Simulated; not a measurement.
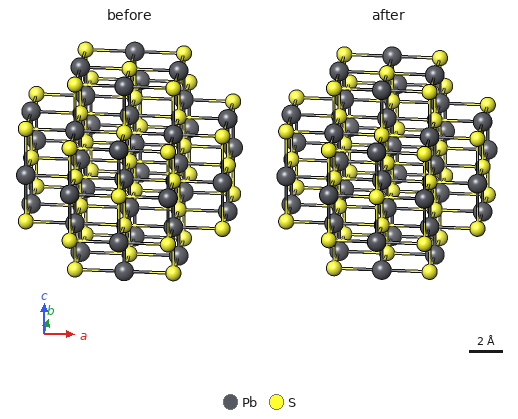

The structure of crystalline PbS (built on the rocksalt type) before (left) and after (right) a relaxation, at one scale.

The picture is a ball-and-stick view of the conventional cell (4 times the calculation's cell), seen from a free direction. Lengths and directions refer to the drawn axes.

Theory: DFT, LDA, plane waves, PAW. Settings: plane-wave cutoff 420 eV; k-point mesh 6 × 6 × 6; occupations fermi dirac; smearing width 0.02 eV; no spin polarisation; cell and atoms relaxed; force threshold 0.005 eV/Å.

**Summarise the run.**

After 3 accepted moves (4 points after the start) the energy has fallen by 65.1 meV per cell of the calculation. All forces vanish by symmetry, so only the cell relaxes. The pressure goes from −4.49 to −0.01 GPa. At 1 point the geometry stayed and the basis and grid were re-selected for the new cell (energy shift of 0.4 meV per cell of the calculation at most each time). No atom moves by more than 0.005 Å relative to the cell. The volume changes by −8.0 %, with a = b = c 6.008 → 5.842 Å (−2.8 %). Near-neighbour distances that change, for instance: Pb–S 3.004 → 2.921 Å. The space group stays Fm-3m (No. 225). Cost: 0.84 s on 4 threads of Intel(R) Xeon(R) 6975P-C (Granite Rapids) (shared host), peak memory 0.38 GiB.
